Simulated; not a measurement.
**Single-point calculation of NiGe$_{3}$**

The run: single-point calculation of NiGe$_{3}$ (Fm-3m, 8 atoms in the cell). Method and program: DFT PBEsol, scalar-relativistic, plane waves, PAW, spin-polarised.

The structure was built on a prototype by a generator; it need not be a known phase. It belongs to a series of runs on one base structure; here: antiferromagnetic, doubled cell, propagation vector (0, 0, 1/2).

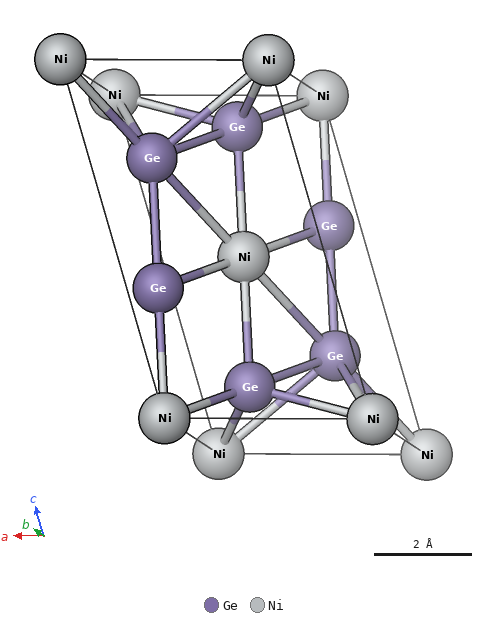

*The input geometry (ball-and-stick view of the reduced cell, seen at an oblique angle). An atom can appear more than once, as a periodic image.*

Near neighbours in the periodic cell (some may lie outside the picture): Ge has 4 Ge at 2.73 Å and 4 Ni at 2.73 Å; Ge has 8 Ge at 2.73 Å and 6 Ni at 3.15 Å; Ni has 14 Ge at 2.73 to 3.15 Å.

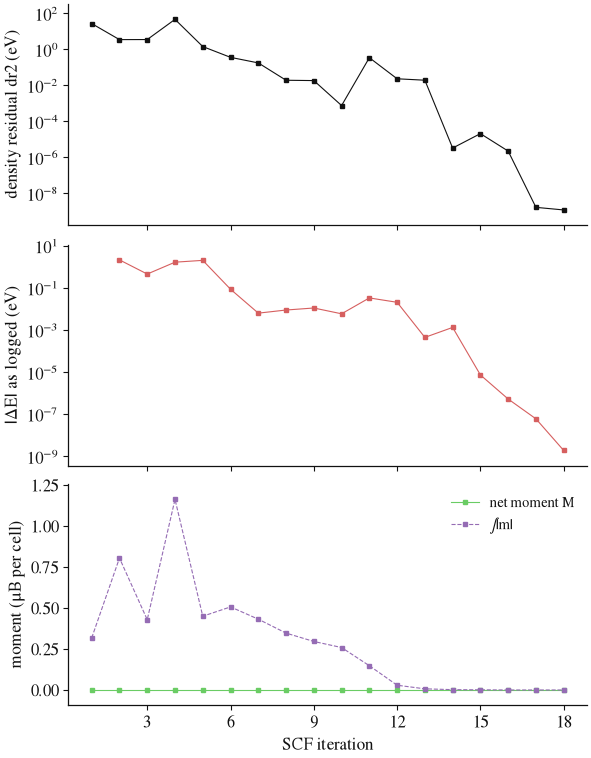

*Convergence of the self-consistent field: density residual dr2, size of the energy change and magnetic moment against the SCF iteration.*

The residual falls unevenly and jumps up by a factor of two or more 3 times on the way down. The net moment stays at 0.0 μB per cell, and ∫|m| falls to zero.

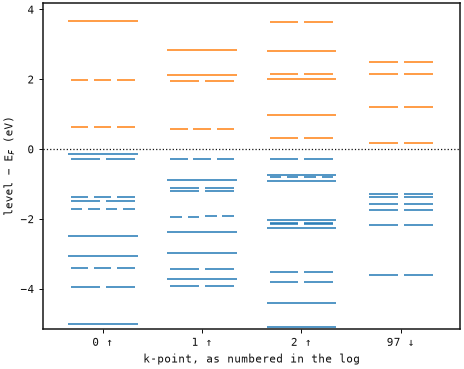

*Kohn–Sham levels near the Fermi level (dotted) at the few k-points that the log prints; levels within 0.02 eV of each other stand side by side.*

The system is metallic on the full mesh.

These pictures come from the run below.

### Input file
```yaml
crystal:
  lattice:
    - [0.0, 3.1530310228, 3.1530310228]
    - [3.1530310228, 0.0, 3.1530310228]
    - [6.3060620456, 6.3060620456, 0.0]
  atoms:
    - { symbol: Ge, position: [0.25, 0.25, 0.125] }
    - { symbol: Ge, position: [0.75, 0.75, 0.375] }
    - { symbol: Ge, position: [0.5, 0.5, 0.25] }
    - { symbol: Ni, position: [0.0, 1.0, 1.0], spin: 1.0 }
    - { symbol: Ge, position: [0.25, 0.25, 0.625] }
    - { symbol: Ge, position: [0.75, 0.75, 0.875] }
    - { symbol: Ge, position: [0.5, 0.5, 0.75] }
    - { symbol: Ni, position: [0.0, 1.0, 0.5], spin: -1.0 }
basis:
  ecutwfc: 420
kpoints:
  mp_grid: { grid: [12, 12, 6] }
hamiltonian:
  xc: pbesol
scf:
  occupations: { method: gaussian, width: 0.1 }
  lower_state_search: "off"
output:
  forces: true
  stress: true
  eigenvalues: true
  populations: true
magnetization:
  spin_polarized: true
```

Command:
```bash
dft run input.yaml --threads 1 --pin off --max-ram 2560MiB --backend cpu --events-out ev --progress --plain --runs-dir out
```

### Log
```
Engine: dft, aarch64-unknown-linux-gnu
Pseudopotentials: kind: paw
Pseudopotential: Ge, paw, valence charge 14, recommended cutoff 420 eV (normal), Ge.paw
Pseudopotential: Ni, paw, valence charge 18, recommended cutoff 420 eV (normal), Ni.paw
Functional definition: PBEsol
  exchange = pbesol_x
  correlation = pbesol_c
Crystal: 8 atoms, lattice volume = 125.385 Å³
Basis set: ecut = 420 eV, 2467 PW (Γ), exchange–correlation on 60×60×120 points (8 copies of the dense FFT grid, shifted against one another)
Bands: 74, of which v1, the nominal top of the filled ones, is band 60 counted from 1 (59 counted from 0)
Symmetry: 12 space group operations
Space group: R-3m (ITA 166), of the structure as read, at distance tolerance 5.0e-5 Å
Magnetic group: BNS 166.102 (UNI 1332), of the structure as read, at distance tolerance 5.0e-5 Å
k-points: 98 of 864
Non-local potential: Ge, projectors of the file, l = 0: 2, l = 1: 2, l = 2: 3, l = 3: 1
Non-local potential: Ni, projectors of the file, l = 0: 3, l = 1: 2, l = 2: 3, l = 3: 1
PAW form: soft (Blöchl's): semilocal exchange-correlation on the pseudo side does not see the compensation charge
PAW frozen core: Ge, regenerated for the run's functional, and the local potential with it (the file was generated under x = pbe(κ = 0.804, μ = 0.2195149727645171), c = pbe(β = 0.06672455060314922))
PAW frozen core: Ni, regenerated for the run's functional, and the local potential with it (the file was generated under x = pbe(κ = 0.804, μ = 0.2195149727645171), c = pbe(β = 0.06672455060314922))
PAW one-centre angular grid: Ge, 590 points (default); XC on 64 Gauss nodes
PAW one-centre angular grid: Ni, 590 points (default); XC on 64 Gauss nodes
Initial density: superposition of atomic densities (chi_scale 0.1, normalization cell)
Starting moments: Σ|m| = 2 μB on 2 of 8 sites
Starting magnetic order: antiferromagnet; a translation exchanges its spin sublattices: spin-degenerate at every k-point
Initial wavefunctions: pseudopotential atomic-orbital guess
Functional: x = pbesol(κ = 0.804, μ = 0.12345679012345678), c = pbesol(β = 0.046)
SCF iter   1: F=—  HF=-37131.986294 eV  |F-HF|=—  |Δ(HF+E_count)|=         —  Δρ=9.11e-2 (↑9.11e-2 ↓9.11e-2)  dr2=2.72e1  dr2_m=2.72e0  M=0.000 μB ∫|m|=0.318 μB  β_m=0.30  ethr=3.10e-3  ⟨swp⟩=4.7  Hψ=22231  notcnv=0  defer=92
preconditioner: auto → Kerker (q_TF=auto, 2.708 Å⁻¹)  [metal: Δε(μ)=0.006 eV  Ē_g=19.578 eV  σ=0.100 eV  W_gap=0.04  n_scr=36 (ndim 8)  ℏωp=33.8 eV  f_vac=0.000  D(μ)=3.18/eV (n_scr^D=22)]
spin=Collinear: Kerker preconditioning applied to the charge; magnetization (m = ρ↑ − ρ↓) channel mixes plain (no charge-response kernel on spin).
SCF iter   2: F=—  HF=-37129.830804 eV  |F-HF|=—  |Δ(HF+E_count)|=    2.16e0  Δρ=4.33e-2 (↑4.33e-2 ↓4.33e-2)  dr2=3.50e0  dr2_m=4.63e-1  M=0.000 μB ∫|m|=0.805 μB  β_m=0.30  ethr=3.10e-3  ⟨swp⟩=3.1  Hψ=15688  notcnv=0  defer=621
SCF iter   3: F=—  HF=-37129.371942 eV  |F-HF|=—  |Δ(HF+E_count)|=   4.59e-1  Δρ=3.35e-2 (↑3.35e-2 ↓3.35e-2)  dr2=3.53e0  dr2_m=7.29e-1  M=0.000 μB ∫|m|=0.429 μB  β_m=0.30  ethr=2.91e-3  ⟨swp⟩=2.0  Hψ=10525  notcnv=0  defer=612
SCF iter   4: F=—  HF=-37131.055056 eV  |F-HF|=—  |Δ(HF+E_count)|=    1.68e0  Δρ=1.04e-1 (↑1.04e-1 ↓1.04e-1)  dr2=4.66e1  dr2_m=1.50e-2  M=0.000 μB ∫|m|=1.163 μB  β_m=1.00  ethr=2.91e-3  ⟨swp⟩=3.3  Hψ=10333  notcnv=0  defer=612
SCF iter   5: F=—  HF=-37129.006255 eV  |F-HF|=—  |Δ(HF+E_count)|=    2.05e0  Δρ=2.74e-2 (↑2.74e-2 ↓2.74e-2)  dr2=1.44e0  dr2_m=5.17e-1  M=0.000 μB ∫|m|=0.450 μB  β_m=0.30  ethr=2.91e-3  ⟨swp⟩=2.6  Hψ=10694  notcnv=0  defer=518
SCF iter   6: F=—  HF=-37128.918929 eV  |F-HF|=—  |Δ(HF+E_count)|=   8.73e-2  Δρ=1.62e-2 (↑1.62e-2 ↓1.62e-2)  dr2=3.63e-1  dr2_m=1.96e-1  M=0.000 μB ∫|m|=0.507 μB  β_m=0.30  ethr=1.20e-3  ⟨swp⟩=2.0  Hψ=9186  notcnv=0  defer=617
SCF iter   7: F=—  HF=-37128.925305 eV  |F-HF|=—  |Δ(HF+E_count)|=   6.38e-3  Δρ=1.31e-2 (↑1.31e-2 ↓1.31e-2)  dr2=1.78e-1  dr2_m=1.48e-1  M=0.000 μB ∫|m|=0.432 μB  β_m=0.30  ethr=3.02e-4  ⟨swp⟩=1.1  Hψ=6645  notcnv=0  defer=617
SCF iter   8: F=—  HF=-37128.916321 eV  |F-HF|=—  |Δ(HF+E_count)|=   8.98e-3  Δρ=1.07e-2 (↑1.07e-2 ↓1.07e-2)  dr2=1.94e-2  dr2_m=1.24e-1  M=0.000 μB ∫|m|=0.347 μB  β_m=0.30  ethr=1.48e-4  ⟨swp⟩=1.8  Hψ=7095  notcnv=0  defer=617
SCF iter   9: F=—  HF=-37128.927498 eV  |F-HF|=—  |Δ(HF+E_count)|=   1.12e-2  Δρ=9.01e-3 (↑9.01e-3 ↓9.01e-3)  dr2=1.86e-2  dr2_m=8.75e-2  M=0.000 μB ∫|m|=0.296 μB  β_m=0.30  ethr=1.62e-5  ⟨swp⟩=1.0  Hψ=6636  notcnv=0  defer=617
Mixer restart at iter 9: flushing history
spin-set hold released at iteration 9 (site moments contracting): the magnetisation degrees of freedom join the quasi-Newton model from the next iteration; the mixer history was flushed
SCF iter  10: F=—  HF=-37128.933438 eV  |F-HF|=—  |Δ(HF+E_count)|=   5.94e-3  Δρ=7.17e-3 (↑7.17e-3 ↓7.17e-3)  dr2=7.65e-4  dr2_m=5.88e-2  M=0.000 μB ∫|m|=0.259 μB  β_m=0.65  ethr=1.55e-5  ⟨swp⟩=2.0  Hψ=7732  notcnv=0  defer=617
SCF iter  11: F=—  HF=-37128.967183 eV  |F-HF|=—  |Δ(HF+E_count)|=   3.37e-2  Δρ=1.07e-2 (↑1.07e-2 ↓1.07e-2)  dr2=3.47e-1  dr2_m=2.47e-2  M=0.000 μB ∫|m|=0.148 μB  β_m=0.65  ethr=6.38e-7  ⟨swp⟩=3.0  Hψ=14965  notcnv=0  defer=615
SCF iter  12: F=—  HF=-37128.946294 eV  |F-HF|=—  |Δ(HF+E_count)|=   2.09e-2  Δρ=2.58e-3 (↑2.58e-3 ↓2.58e-3)  dr2=2.34e-2  dr2_m=2.66e-4  M=0.000 μB ∫|m|=0.029 μB  β_m=0.82  ethr=6.38e-7  ⟨swp⟩=3.0  Hψ=15534  notcnv=0  defer=610
SCF iter  13: F=—  HF=-37128.946746 eV  |F-HF|=—  |Δ(HF+E_count)|=   4.51e-4  Δρ=2.28e-3 (↑2.28e-3 ↓2.28e-3)  dr2=1.95e-2  dr2_m=1.16e-5  M=0.000 μB ∫|m|=0.007 μB  β_m=0.91  ethr=6.38e-7  ⟨swp⟩=2.0  Hψ=8044  notcnv=0  defer=611
SCF iter  14: F=—  HF=-37128.945407 eV  |F-HF|=—  |Δ(HF+E_count)|=   1.34e-3  Δρ=6.72e-5 (↑6.72e-5 ↓6.72e-5)  dr2=3.33e-6  dr2_m=4.36e-6  M=0.000 μB ∫|m|=0.002 μB  β_m=0.74  ethr=6.38e-7  ⟨swp⟩=2.0  Hψ=12563  notcnv=0  defer=611
SCF iter  15: F=—  HF=-37128.945399 eV  |F-HF|=—  |Δ(HF+E_count)|=   7.41e-6  Δρ=7.70e-5 (↑7.70e-5 ↓7.70e-5)  dr2=2.11e-5  dr2_m=8.00e-7  M=0.000 μB ∫|m|=0.001 μB  β_m=0.80  ethr=2.78e-9  ⟨swp⟩=2.1  Hψ=12576  notcnv=0  defer=611
SCF iter  16: F=—  HF=-37128.945399 eV  |F-HF|=—  |Δ(HF+E_count)|=   5.32e-7  Δρ=2.33e-5 (↑2.33e-5 ↓2.33e-5)  dr2=2.26e-6  dr2_m=5.52e-8  M=0.000 μB ∫|m|=0.000 μB  β_m=0.83  ethr=2.78e-9  ⟨swp⟩=2.0  Hψ=10767  notcnv=0  defer=611
iter 17 did not close the SCF: its close was put off for a magnetic moment that had not settled (scf_convergence_deferred on its scf_iter line)
SCF iter  17: F=-37128.945399 eV  HF=-37128.945399 eV  |F-HF|=7.28e-11  |Δ(HF+E_count)|=   6.10e-8  Δρ=2.25e-6 (↑2.25e-6 ↓2.25e-6)  dr2=1.70e-9  dr2_m=5.49e-9  M=0.000 μB ∫|m|=0.000 μB  β_m=0.91  ethr=8.33e-11  ⟨swp⟩=8.4  Hψ=34923  notcnv=0
SCF iter  18: F=-37128.945399 eV  HF=-37128.945399 eV  |F-HF|=1.24e-9  |Δ(HF+E_count)|=   1.92e-9  Δρ=5.07e-7 (↑5.07e-7 ↓5.07e-7)  dr2=1.22e-9  dr2_m=5.22e-12  M=0.000 μB ∫|m|=0.000 μB  ethr=1.42e-12  ⟨swp⟩=1.0  Hψ=20211  notcnv=0
WARN: the starting moments were not kept: the SCF closed with an absolute magnetisation of 2.9e-6 μB, where they sum to 2 μB in size (2 sites). That is at most 0.1 of that sum. Measured as dr2_m measures the in/out step, that magnetisation stands 4.6e-13 eV from none, at or under the dr2_threshold of 1.0e-7 eV: it is no larger than a step whose dr2_m would equal this threshold. The system may hold no moment; this SCF shows only that its start led to no more than that. To try another start: raise the starting moments (crystal.atoms[].spin, magnetization.per_species, magnetization.initial_magnetization, or on a non-collinear deck that types none of these the spinor_matrix: blocks that start its atoms; where the total moment is fixed, keep their sum and leave initial_magnetization as it is; typed ones take the place of any that the run laid by itself, positive ones on a crystal's lanthanoids without a Hubbard term where scf.initial_density.shell_occupations: [] is typed) or, if the notice of its spin-set hold's release reads "site moments contracting" or "site moments show no strong build", lengthen the hold (scf.mixing.spin_hold: { on: { confirm: 4 } }). Each may lead to a state that holds a moment. A second SCF, from the converged charge density, with the starting moments and any scf.initial_density.shell_occupations laid on it anew, would have followed, and was not run: the deck does not ask for one (magnetization.retry_lost_moments is false, the default). To let it run, set magnetization.retry_lost_moments: true and run the deck again, where that key's refused combinations let it; where memory then withholds it, that run's warning says so.
SCF 1 converged in 18 iterations: F = -37128.945399 eV  dr2 = 1.22e-9
  greatest PAW one-centre occupation: 1.001 electrons in one spin orbital (limit 2), on the Ni atom at site 7 (counted from 0), in its partial waves of l = 1
SCF converged after 18 iterations
Magnetization: 0.0000 μB (60.0000 up, 60.0000 down)
Absolute magnetization: 0.0000 μB (∫|ρ↑−ρ↓|, with the PAW one-centre terms)
Spin contamination: 0.0000 ħ² per cell (⟨S²⟩ above its minimum at these occupations)
Per-site moments (μB) at R_I (Å): [(-4.320014850367222e-8, 1.126374547924408), (4.320014850367224e-8, 1.1263745479244078), (9.539644095435762e-24, 1.1263745479244078), (-4.49205478535528e-7, 1.1263745479244078), (4.3200148503672185e-8, 1.1263745479244078), (-4.3200148503672185e-8, 1.1263745479244076), (-3.044804186370312e-23, 1.1263745479244078), (4.4920547853552794e-7, 1.1263745479244076)]
Free energy (F): -37128.945399 eV
Harris-Foulkes:  -37128.945399 eV  (|F-HF|=1.24e-9)
Internal energy: -37128.920095 eV  (E = F + TS)
E sigma→0 (E₀):  -37128.932747 eV
Entropy (-TS):   -0.025303 eV (-3.163 meV/atom)
Fermi energy:    13.380320 eV
--- Per-component energies (eV) ---
  E_band       = -1224.913748
  E_kinetic    = 1237.734762
  E_local      = -20122.032922  (includes V_loc(G=0)·N_el)
  E_nonlocal   = 3792.594879
  E_hartree    = 8696.005422
  E_xc         = -621.027347
  E_vxc        = -609.168916  (∫ρ·V_xc dr)
  E_paw        = -15058.985538  (= ΣΔE_a)
  E_vpaw       = -2916.051551  (= ΣTr[D̂ρ^β])
  E_aug_tail   = 0.002181  (compensation charges beyond the density's cutoff)
  E_ewald      = -15059.113728
  E_core_change = 5.902195  (= ΣΔE_core)
  E_smearing   = -0.025303  (= −TS)
  E_closure    = 0.000000  (closes the sum)
  Σ components = -37128.945399   (vs F -37128.945399, Δ=0.00e0)
--- Forces (eV/Å), atoms counted from 1 ---
  atom   1  Ge     0.00000001     0.00000001    -0.00000001
  atom   2  Ge    -0.00000001    -0.00000001     0.00000001
  atom   3  Ge     0.00000000     0.00000000    -0.00000000
  atom   4  Ni     0.00000000     0.00000000     0.00000000
  atom   5  Ge     0.00000001     0.00000001    -0.00000001
  atom   6  Ge    -0.00000001    -0.00000001     0.00000001
  atom   7  Ge    -0.00000000    -0.00000000     0.00000000
  atom   8  Ni     0.00000000    -0.00000000     0.00000000
  max |Σ_I F_I| component: 5.55e-17 eV/Å
--- Stress (GPa, compression-positive) ---
       -0.002002       0.000000      -0.000000
        0.000000      -0.002002      -0.000000
       -0.000000      -0.000000      -0.002002
  P = ⅓ Tr σ = -0.0020 GPa (-0.020 kbar)
--- Band table (eV; the first three rows and the last of 196) ---
  k-point 0 ↑: bands = ["-89.1883", "-89.1883", "-49.7539", "-49.7539", "-49.7539", "-49.7539", "-49.7539", "-49.7539", "-11.5053", "-11.5053", "-11.4928", "-11.4928", "-11.4928", "-11.4892", "-11.4757", "-11.4757", "-11.4568", "-11.4568", "-11.3089", "-11.3089", "-11.3089", "-11.2939", "-11.2939", "-11.2877", "-11.2877", "-11.2861", "-11.2769", "-11.2769", "-11.2693", "-11.2689", "-11.2689", "-11.2429", "-11.2429", "-11.2413", "-11.2413", "-11.2413", "-11.2306", "-11.2306", "-0.2516", "2.0053", "3.1132", "8.1006", "8.3661", "9.4315", "9.4315", "9.9749", "9.9749", "9.9749", "10.3226", "10.8803", "11.6622", "11.6622", "11.6658", "11.6658", "11.8923", "11.8923", "11.9986", "11.9986", "11.9986", "13.1019", "13.1019", "13.2385", "14.0049", "14.0049", "14.0049", "15.3619", "15.3619", "15.3619", "17.0537", "18.0780", "18.4469", "19.1420", "19.1420", "19.5958"]
  k-point 1 ↑: bands = ["-89.1883", "-89.1883", "-49.7539", "-49.7539", "-49.7539", "-49.7539", "-49.7539", "-49.7539", "-11.5045", "-11.5045", "-11.4937", "-11.4937", "-11.4930", "-11.4899", "-11.4745", "-11.4745", "-11.4581", "-11.4581", "-11.3079", "-11.3079", "-11.3061", "-11.2931", "-11.2931", "-11.2894", "-11.2894", "-11.2828", "-11.2812", "-11.2812", "-11.2718", "-11.2634", "-11.2634", "-11.2439", "-11.2422", "-11.2422", "-11.2421", "-11.2421", "-11.2315", "-11.2315", "-0.1752", "1.5665", "3.6861", "7.9456", "8.1408", "9.4676", "9.4676", "9.6668", "9.9448", "9.9448", "10.4059", "11.0028", "11.4418", "11.4418", "11.4594", "11.4594", "12.1788", "12.1788", "12.2621", "12.2621", "12.5057", "13.0936", "13.0936", "13.0982", "13.9467", "13.9534", "13.9534", "15.3385", "15.3385", "15.5015", "16.2249", "18.1503", "18.1503", "18.9545", "19.1098", "19.9426"]
  k-point 2 ↑: bands = ["-89.1883", "-89.1883", "-49.7539", "-49.7539", "-49.7539", "-49.7539", "-49.7539", "-49.7539", "-11.5022", "-11.5022", "-11.4960", "-11.4960", "-11.4933", "-11.4916", "-11.4711", "-11.4711", "-11.4617", "-11.4617", "-11.3049", "-11.3049", "-11.2988", "-11.2944", "-11.2944", "-11.2912", "-11.2912", "-11.2855", "-11.2855", "-11.2796", "-11.2730", "-11.2559", "-11.2559", "-11.2513", "-11.2449", "-11.2449", "-11.2399", "-11.2399", "-11.2337", "-11.2337", "0.0531", "0.9467", "4.7005", "6.9921", "8.2733", "8.9752", "9.5690", "9.5690", "9.8521", "9.8521", "11.1153", "11.2340", "11.2340", "11.2640", "11.2640", "11.3541", "12.4516", "12.5772", "12.5772", "12.5794", "12.5794", "12.6479", "13.0924", "13.0924", "13.7085", "13.7085", "14.3505", "15.3768", "15.5174", "15.5174", "16.1890", "17.0188", "17.0188", "19.3104", "20.1813", "20.8473"]
  k-point 97 ↓: bands = ["-89.1883", "-89.1883", "-49.7539", "-49.7539", "-49.7539", "-49.7539", "-49.7539", "-49.7539", "-11.5075", "-11.5075", "-11.4997", "-11.4997", "-11.4957", "-11.4957", "-11.4576", "-11.4576", "-11.4517", "-11.4517", "-11.2990", "-11.2990", "-11.2964", "-11.2964", "-11.2927", "-11.2927", "-11.2879", "-11.2879", "-11.2773", "-11.2773", "-11.2624", "-11.2624", "-11.2582", "-11.2582", "-11.2536", "-11.2536", "-11.2454", "-11.2454", "-11.2344", "-11.2344", "2.7761", "2.7761", "3.7944", "3.7944", "5.0048", "5.0048", "7.9397", "7.9397", "9.7690", "9.7690", "11.2158", "11.2158", "11.6307", "11.6307", "11.8131", "11.8131", "12.0195", "12.0195", "12.0980", "12.0980", "13.5642", "13.5642", "14.5728", "14.5728", "15.5277", "15.5277", "15.8829", "15.8829", "17.6274", "17.6274", "17.8124", "17.8124", "20.4424", "20.4424", "20.9966", "20.9966"]
--- Löwdin populations: 8 sites ---
  site symbol       q [e]    m [muB]
     0     Ge     14.1144    -0.0000
     1     Ge     14.1144     0.0000
     2     Ge     14.0190    -0.0000
     3     Ni     17.4792    -0.0000
     4     Ge     14.1144     0.0000
     5     Ge     14.1144    -0.0000
     6     Ge     14.0190    -0.0000
     7     Ni     17.4792     0.0000
  spilling = 0.004551 (of n_electrons = 120.000000)
```

### Results in brief

| quantity | value |
| --- | --- |
| outcome | converged |
| space group (tolerance 0.01 Å) | Fm-3m (225) |
| electrons treated | 120 |
| free energy | −37128.9454 eV |
| Fermi energy | 13.380 eV |
| gap on the k-point mesh | none (metallic) |
| net moment of the cell | 0.00 μB |
| integrated absolute moment | 0.00 μB |
| pressure | 0.00 GPa |
| largest force (length of the vector) | under 0.001 eV/Å |
| hardware | 1 thread of Arm Neoverse V1, 24 GiB of memory available, shared host |
| wall time | 2.2 min |
| peak memory | 1.1 GiB |

### Remarks

Warnings of the run: starting moments were lost or changed.
